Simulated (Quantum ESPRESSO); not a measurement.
## Constrained canting in CoO

How does the energy of CoO follow the angle between its sublattices, and is it a Heisenberg cosine?

Calculated with Quantum ESPRESSO 7.5; LDA with U = 3.5 eV on Co d (ortho-atomic projectors); plane waves with GBRV 1.5 LDA potentials, no spin-orbit coupling.

## (1) The structure

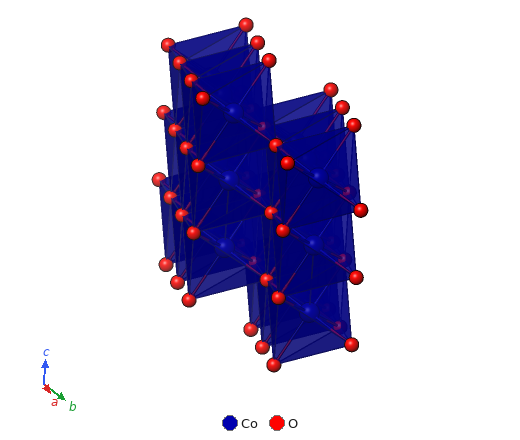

The cell as given, slightly off an axis (cobalt blue, oxygen red). 1×1×2 cells are drawn. Some periodic images of atoms are drawn too.

The cell comes from the Crystallography Open Database.

## (2) The collinear order that defines the sublattices

Typed as antiferro q=(1/2,1/2,1/2) +-. The wavevector q is in fractions of the reciprocal vectors of the crystal's primitive cell, as the cells of these inputs are built from it; moments change sign between cells as cos(2π q·R).

pw.in

```
&CONTROL
  calculation = 'scf'
  prefix = 'pwscf'
  outdir = './tmp'
  pseudo_dir = './pseudo'
  disk_io = 'nowf'
/
&SYSTEM
  ibrav = 0
  nat = 4
  ntyp = 3
  ecutwfc = 34
  ecutrho = 238
  nbnd = 32
  occupations = 'smearing'
  smearing = 'fd'
  degauss = 0.00999582
  nspin = 2
  starting_magnetization(1) = 0.1765
  starting_magnetization(2) = -0.1765
  starting_magnetization(3) = 0
/
&ELECTRONS
  conv_thr = 4d-08
  electron_maxstep = 150
  mixing_beta = 0.3
/
ATOMIC_SPECIES
Co1    58.9332 co_lda_v1.2.uspp.F.UPF
Co2    58.9332 co_lda_v1.2.uspp.F.UPF
O      15.9990 o_lda_v1.2.uspp.F.UPF
CELL_PARAMETERS angstrom
  -3.0160000000    3.0160000000    4.2144950754
   0.0000000000    0.0000000000    4.2144950754
   0.0000000000    3.0160000000    0.0000000000
ATOMIC_POSITIONS crystal
Co1     0.0000000000    0.0000000000    0.0000000000
Co2     0.5000000000    0.0000000000    0.0000000000
O       0.0000000000    0.5000000000    0.0000000000
O       0.5000000000    0.5000000000    0.0000000000
K_POINTS automatic
3 6 6 1 1 1
HUBBARD {ortho-atomic}
U Co1-3d 3.5000
U Co2-3d 3.5000
```

On the command line:

```sh
$ OMP_NUM_THREADS=1 mpirun -n 4 pw.x -nk 4 -in pw.in > pw.out
```

Log:

```text
Program PWSCF v.7.5 starts

     Message from routine setup:
     using ibrav=0 with symmetry is DISCOURAGED, use correct ibrav instead

     K-points division:     npool     =       4
     Subspace diagonalization in iterative solution of the eigenvalue problem:

     G-vector sticks info
     --------------------
     sticks:   dense  smooth     PW     G-vecs:    dense   smooth      PW
     Sum        1209     685    251                15975     6897    1529

     Using Slab Decomposition

     bravais-lattice index     =            0
     lattice parameter (alat)  =      11.3312  a.u.
     unit-cell volume          =     258.7050 (a.u.)^3
     number of atoms/cell      =            4
     number of atomic types    =            3
     number of electrons       =        46.00
     number of Kohn-Sham states=           32
     kinetic-energy cutoff     =      34.0000  Ry
     charge density cutoff     =     238.0000  Ry
     scf convergence threshold =      4.0E-08
     mixing beta               =       0.3000
     number of iterations used =            8  plain     mixing
     Exchange-correlation= SLA  PZ   NOGX NOGC
                           (   1   1   0   0   0   0   0)
     Hubbard projectors: ortho-atomic
     Hubbard parameters of DFT+U (Dudarev formulation) in eV:
     U(Co1-3d) =  3.5000
     U(Co2-3d) =  3.5000

     Internal variables: lda_plus_u =T, lda_plus_u_kind = 0

     Internal variables: orbital_resolved =F, hub_pot_fix =F, apply_U = F

     celldm(1)=  11.331186  celldm(2)=   0.000000  celldm(3)=   0.000000
     celldm(4)=   0.000000  celldm(5)=   0.000000  celldm(6)=   0.000000

     crystal axes: (cart. coord. in units of alat)
               a(1) = (  -0.502985   0.502985   0.702860 )
               a(2) = (   0.000000   0.000000   0.702860 )
               a(3) = (   0.000000   0.502985   0.000000 )

     reciprocal axes: (cart. coord. in units 2 pi/alat)
               b(1) = ( -1.988132  0.000000  0.000000 )
               b(2) = (  1.988132 -0.000000  1.422758 )
               b(3) = (  1.988132  1.988132 -0.000000 )

     PseudoPot. # 1 for Co read from file:
     co_lda_v1.2.uspp.F.UPF
     Pseudo is Ultrasoft + core correction, Zval = 17.0
     Generated by new atomic code, or converted to UPF format
     Using radial grid of  863 points,  6 beta functions with:
                l(1) =   0
                l(2) =   0
                l(3) =   1
                l(4) =   1
                l(5) =   2
                l(6) =   2
     Q(r) pseudized with  8 coefficients,  rinner =    1.200   1.200   1.200
                                                       1.200   1.200

     PseudoPot. # 2 for Co read from file:
     co_lda_v1.2.uspp.F.UPF
     Pseudo is Ultrasoft + core correction, Zval = 17.0
     Generated by new atomic code, or converted to UPF format
     Using radial grid of  863 points,  6 beta functions with:
                l(1) =   0
                l(2) =   0
                l(3) =   1
                l(4) =   1
                l(5) =   2
                l(6) =   2
     Q(r) pseudized with  8 coefficients,  rinner =    1.200   1.200   1.200
                                                       1.200   1.200

     PseudoPot. # 3 for O  read from file:
     o_lda_v1.2.uspp.F.UPF
     Pseudo is Ultrasoft + core correction, Zval =  6.0
     Generated by new atomic code, or converted to UPF format
     Using radial grid of  737 points,  5 beta functions with:
                l(1) =   0
                l(2) =   0
                l(3) =   1
                l(4) =   1
                l(5) =   2
     Q(r) pseudized with  8 coefficients,  rinner =    0.900   0.900   0.900
                                                       0.900   0.900

     atomic species   valence    mass     pseudopotential
     Co1              17.00    58.93320     Co( 1.00)
     Co2              17.00    58.93320     Co( 1.00)
     O                 6.00    15.99900     O ( 1.00)

     Starting magnetic structure
     atomic species   magnetization
     Co1             0.176
     Co2            -0.176
     O               0.000

     16 Sym. Ops., with inversion, found

   Cartesian axes

     site n.     atom                  positions (alat units)
         1        Co1    tau(   1) = (   0.0000000   0.0000000   0.0000000  )
         2        Co2    tau(   2) = (  -0.2514924   0.2514924   0.3514302  )
         3        O      tau(   3) = (   0.0000000   0.0000000   0.3514302  )
         4        O      tau(   4) = (  -0.2514924   0.2514924   0.7028603  )

     number of k points=    36  Fermi-Dirac smearing, width (Ry)=  0.0100
                       cart. coord. in units 2pi/alat
        k(    1) = (   0.0000000   0.1656777   0.1185631), wk =   0.0185185
        k(    2) = (   0.3313553   0.4970330   0.1185631), wk =   0.0370370
        k(    3) = (   0.6627106   0.8283883   0.1185631), wk =   0.0370370
        k(    4) = (  -0.9940659  -0.8283883   0.1185631), wk =   0.0185185
        k(    5) = (  -0.6627106  -0.4970330   0.1185631), wk =   0.0370370
        [... 31 further k-points ...]

     Dense  grid:    15975 G-vectors     FFT dimensions: (  60,  40,  27)

     Smooth grid:     6897 G-vectors     FFT dimensions: (  45,  30,  24)

     Check: negative core charge=   -0.000023
     Generating pointlists ...
     new r_m :   0.1450 (alat units)  1.6426 (a.u.) for type    1
     new r_m :   0.1450 (alat units)  1.6426 (a.u.) for type    2
     new r_m :   0.1450 (alat units)  1.6426 (a.u.) for type    3

     Initial potential from superposition of free atoms

     starting charge      44.0000, renormalised to      46.0000

     STARTING HUBBARD OCCUPATIONS:

     =================== HUBBARD OCCUPATIONS ===================
     ------------------------ ATOM    1 ------------------------
     Tr[ns(  1)] (up, down, total) =   5.00000  2.00000  7.00000
     Atomic magnetic moment for atom   1 =   3.00000
     [... lines left out ...]
     ------------------------ ATOM    2 ------------------------
     Tr[ns(  2)] (up, down, total) =   2.00000  5.00000  7.00000
     Atomic magnetic moment for atom   2 =  -3.00000
     [... lines left out ...]
     Number of occupied Hubbard levels =   14.0000

     Atomic wfc used for Hubbard projectors are orthogonalized

     Starting wfcs are   34 randomized atomic wfcs

     Self-consistent Calculation

     iteration #  1     ecut=    34.00 Ry     beta= 0.30
     Davidson diagonalization with overlap
     ethr =  1.00E-02,  avg # of iterations =  2.7

     =================== HUBBARD OCCUPATIONS ===================
     ------------------------ ATOM    1 ------------------------
     Tr[ns(  1)] (up, down, total) =   4.59433  0.95120  5.54553
     Atomic magnetic moment for atom   1 =   3.64313
     [... lines left out ...]
     ------------------------ ATOM    2 ------------------------
     Tr[ns(  2)] (up, down, total) =   0.95095  4.59430  5.54525
     Atomic magnetic moment for atom   2 =  -3.64335
     [... lines left out ...]
     Number of occupied Hubbard levels =   11.0908

     total energy              =    -657.17904910 Ry
     estimated scf accuracy    <      12.06363375 Ry

     total magnetization       =     0.00 Bohr mag/cell
     absolute magnetization    =     7.44 Bohr mag/cell

     iteration #  2     ecut=    34.00 Ry     beta= 0.30
     Davidson diagonalization with overlap
     ethr =  1.00E-02,  avg # of iterations =  2.4

     total energy              =    -659.19235332 Ry
     estimated scf accuracy    <      10.33891493 Ry

     total magnetization       =    -0.00 Bohr mag/cell
     absolute magnetization    =     2.08 Bohr mag/cell

     iteration #  3     ecut=    34.00 Ry     beta= 0.30
     Davidson diagonalization with overlap
     ethr =  1.00E-02,  avg # of iterations =  2.0

     total energy              =    -660.76767857 Ry
     estimated scf accuracy    <       0.34831694 Ry

     total magnetization       =     0.00 Bohr mag/cell
     absolute magnetization    =     5.79 Bohr mag/cell

     [... further iterations left out ...]

     iteration # 20     ecut=    34.00 Ry     beta= 0.30
     Davidson diagonalization with overlap
     ethr =  8.95E-09,  avg # of iterations =  1.0

     total energy              =    -660.83019462 Ry
     estimated scf accuracy    <       0.00000109 Ry

     total magnetization       =     0.00 Bohr mag/cell
     absolute magnetization    =     4.98 Bohr mag/cell

     iteration # 21     ecut=    34.00 Ry     beta= 0.30
     Davidson diagonalization with overlap
     ethr =  2.37E-09,  avg # of iterations =  2.0

     total energy              =    -660.83019509 Ry
     estimated scf accuracy    <       0.00000029 Ry

     total magnetization       =     0.00 Bohr mag/cell
     absolute magnetization    =     4.97 Bohr mag/cell

     iteration # 22     ecut=    34.00 Ry     beta= 0.30
     Davidson diagonalization with overlap
     ethr =  6.37E-10,  avg # of iterations =  2.0

     total energy              =    -660.83019516 Ry
     estimated scf accuracy    <       0.00000008 Ry

     total magnetization       =     0.00 Bohr mag/cell
     absolute magnetization    =     4.97 Bohr mag/cell

     iteration # 23     ecut=    34.00 Ry     beta= 0.30
     Davidson diagonalization with overlap
     ethr =  1.75E-10,  avg # of iterations =  1.0

     Magnetic moment per site  (integrated on atomic sphere of radius R)
     atom   1 (R=0.145)  charge= 14.5926  magn=  2.3143
     atom   2 (R=0.145)  charge= 14.5924  magn= -2.3140
     atom   3 (R=0.145)  charge=  5.6746  magn= -0.0385
     atom   4 (R=0.145)  charge=  5.6746  magn=  0.0387

     End of self-consistent calculation

     =================== HUBBARD OCCUPATIONS ===================
     ------------------------ ATOM    1 ------------------------
     Tr[ns(  1)] (up, down, total) =   4.88794  2.49394  7.38189
     Atomic magnetic moment for atom   1 =   2.39400
     [... lines left out ...]
     ------------------------ ATOM    2 ------------------------
     Tr[ns(  2)] (up, down, total) =   2.49398  4.88776  7.38174
     Atomic magnetic moment for atom   2 =  -2.39378
     [... lines left out ...]
     Number of occupied Hubbard levels =   14.7636

     [... lines left out ...]
     the Fermi energy is    12.9209 ev

!    total energy              =    -660.83019514 Ry
     estimated scf accuracy    <       0.00000004 Ry
     smearing contrib. (-TS)   =      -0.02796225 Ry
     internal energy E=F+TS    =    -660.80223289 Ry

     The total energy is F=E-TS. E is the sum of the following terms:
     one-electron contribution =    -364.23543724 Ry
     hartree contribution      =     208.62383186 Ry
     xc contribution           =     -78.83305485 Ry
     ewald contribution        =    -426.58487189 Ry
     Hubbard energy            =       0.22729923 Ry

     total magnetization       =     0.00 Bohr mag/cell
     absolute magnetization    =     4.97 Bohr mag/cell

     convergence has been achieved in  23 iterations

=------------------------------------------------------------------------------=
   JOB DONE.
=------------------------------------------------------------------------------=
```

Elapsed: 28 s, on 4 MPI ranks of Arm Neoverse V1, shared host; peak memory 0.33 GiB; 1.8 min of CPU time.

Spin moment in the atom's sphere by atom:

```tsv
atom	spin moment in the atom's sphere (μB)
Co1	2.31
Co2	-2.31
O3	-0.04
O4	0.04
```

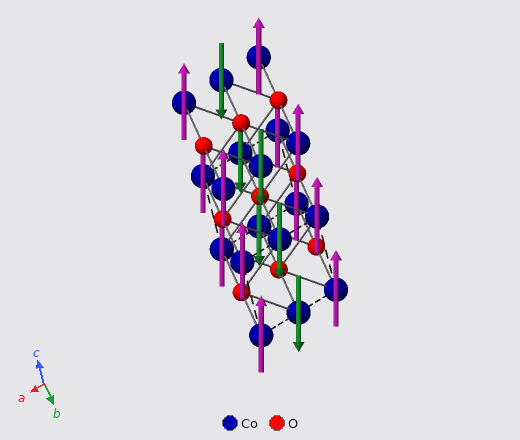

Spin moment in the atom's sphere as arrows, the longest 2.31 μB. Up and down stand for the sign. Arrows give size and sign along the axis of quantisation, drawn up and down the page. The two directions have two colours. 1×1×2 cells are drawn. Some periodic images of atoms are drawn too.

Numbers from this step:

* smearing term TS: 0.3804 eV
* magnetization: 0 μB
* absolute magnetization: 4.971 μB
* final state: antiferromagnetic

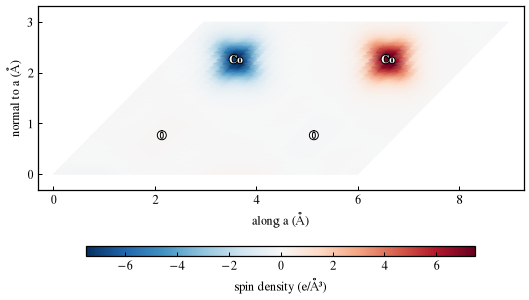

Spin density in the ab plane at fractional z = 0.000, with atoms of Co and O within 0.2 Å of it. The map starts off the cell's origin, so that atoms lie inside it.

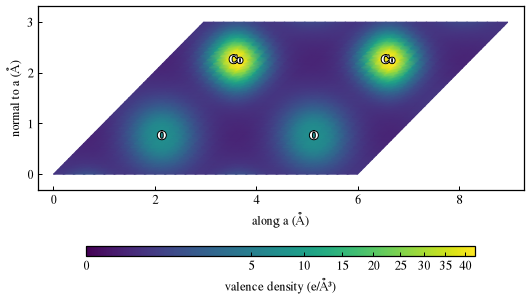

Valence density in the ab plane at fractional z = 0.000, with atoms of Co and O within 0.2 Å of it. It is the smooth field of the valence electrons, not physical close to the nuclei. The map starts off the cell's origin, so that atoms lie inside it. The colour scale is stretched toward low values.

## (3) The parallel state in the same cell

This run has no penalty. It is needed because the penalty of the later runs acts on every atom: an induced moment is typed with its parallel value times cos(θ/2) along z and its opposed value times sin(θ/2) along x, rounded to 0.01 μB.

pw.in

```
&CONTROL
  calculation = 'scf'
  prefix = 'pwscf'
  outdir = './tmp'
  pseudo_dir = './pseudo'
  disk_io = 'nowf'
/
&SYSTEM
  ibrav = 0
  nat = 4
  ntyp = 2
  ecutwfc = 34
  ecutrho = 238
  nbnd = 35
  occupations = 'smearing'
  smearing = 'fd'
  degauss = 0.00999582
  nspin = 2
  starting_magnetization(1) = 0.1765
  starting_magnetization(2) = 0
/
&ELECTRONS
  conv_thr = 4d-08
  electron_maxstep = 150
  mixing_beta = 0.3
/
ATOMIC_SPECIES
Co     58.9332 co_lda_v1.2.uspp.F.UPF
O      15.9990 o_lda_v1.2.uspp.F.UPF
CELL_PARAMETERS angstrom
  -3.0160000000    3.0160000000    4.2144950754
   0.0000000000    0.0000000000    4.2144950754
   0.0000000000    3.0160000000    0.0000000000
ATOMIC_POSITIONS crystal
Co      0.0000000000    0.0000000000    0.0000000000
Co      0.5000000000    0.0000000000    0.0000000000
O       0.0000000000    0.5000000000    0.0000000000
O       0.5000000000    0.5000000000    0.0000000000
K_POINTS automatic
3 6 6 1 1 1
HUBBARD {ortho-atomic}
U Co-3d 3.5000
```

Log:

```text
     [... lines left out ...]
Program PWSCF v.7.5 starts
     [... lines left out ...]
     number of atoms/cell      =            4
     [... lines left out ...]
     number of electrons       =        46.00
     number of Kohn-Sham states=           35
     kinetic-energy cutoff     =      34.0000  Ry
     charge density cutoff     =     238.0000  Ry
     scf convergence threshold =      4.0E-08
     [... lines left out ...]
     16 Sym. Ops., with inversion, found
     [... lines left out ...]
     number of k points=    36  Fermi-Dirac smearing, width (Ry)=  0.0100
     [... lines left out ...]
     iteration # 21     ecut=    34.00 Ry     beta= 0.30
     [... lines left out ...]
     Magnetic moment per site  (integrated on atomic sphere of radius R)
     atom   1 (R=0.145)  charge= 14.5608  magn=  2.5314
     atom   2 (R=0.145)  charge= 14.5608  magn=  2.5314
     atom   3 (R=0.145)  charge=  5.6980  magn=  0.2655
     atom   4 (R=0.145)  charge=  5.6980  magn=  0.2655
     [... lines left out ...]
     Tr[ns(  1)] (up, down, total) =   4.95902  2.36030  7.31932
     [... lines left out ...]
     Tr[ns(  2)] (up, down, total) =   4.95902  2.36028  7.31930
     [... lines left out ...]
     the Fermi energy is    13.0158 ev
!    total energy              =    -660.83670559 Ry
     estimated scf accuracy    <          6.0E-10 Ry
     smearing contrib. (-TS)   =      -0.02641703 Ry
     [... lines left out ...]
     total magnetization       =     5.83 Bohr mag/cell
     absolute magnetization    =     5.87 Bohr mag/cell
     convergence has been achieved in  21 iterations
```

The job ended after 28 s (4 MPI ranks; peak memory 0.32 GiB).

Spin moment in the atom's sphere by atom:

```tsv
atom	spin moment in the atom's sphere (μB)
Co1	2.53
Co2	2.53
O3	0.27
O4	0.27
```

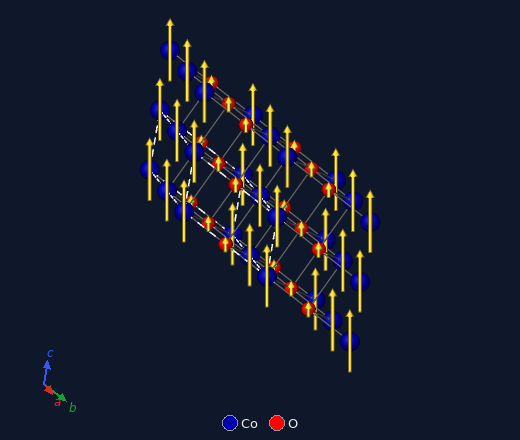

Spin moment in the atom's sphere as arrows, the longest 2.53 μB. Up and down stand for the sign. Arrows give size and sign along the axis of quantisation, drawn up and down the page. Each arrow also spans its atom, so small moments look longer than they are. 1×2×2 cells are drawn. Some periodic images of atoms are drawn too.

This step gave:

- smearing term TS: 0.3594 eV
- magnetization: 5.83 μB
- absolute magnetization: 5.865 μB
- final state: ferromagnetic

(Part 1 of 2 ends here.)

[Logs and program files are shortened in this print: banners, set-up blocks, solver, clock and traceback lines can be left out without a mark of their own.]

[Logs are printed without paths, hosts, clocks, repeated set-up lines and the standing remarks that a program may print on its own settings, such as how far it seeks lower states.]

[Hosts, paths, dates, database ids (printed as entryN), source tags and the programs' standing remarks are cut or masked in the printed files.]

[Where a cell is said to come from a database of computed structures, the database is the Materials Project.]
